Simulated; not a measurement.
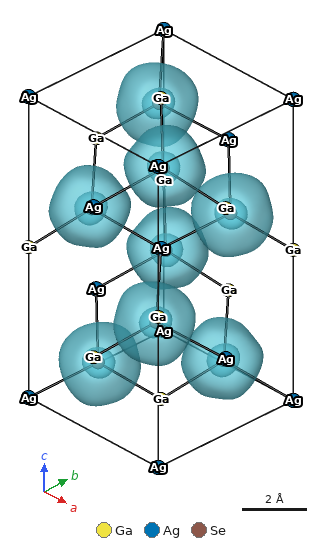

*GaAgSe₂. Isosurface of the electron localisation function at 0.6 (cyan), seen at an oblique angle. Only the valence region is drawn (cores and ρ < 0.01 e/Å³ removed). Sticks mark near contacts.*

Space group I-42d; a generated structure, not necessarily the stable one.

Theory: DFT PBEsol, scalar-relativistic, plane waves, PAW.

In a PAW calculation such maps are meaningful between the atoms, not at the nuclei.

Describe the localisation domains.

At this value the surface marks out eight regions on Se in which the atom's valence shell and bonds are merged, counted in one cell of 16 atoms. Regions shared between cells count once. Profiles from the grid: Ga–Se (2.43 Å): the ELF is about 0.70 at the midpoint. Ag–Se (2.60 Å): the ELF is about 0.30 at the midpoint and 0.15 at its lowest between the atoms.

The run behind this (8 atoms in its input) took 71 s of wall time on 4 threads of AMD EPYC (Zen 3), with a peak memory of 1 GiB. The host was shared with other jobs. The program was a development build.
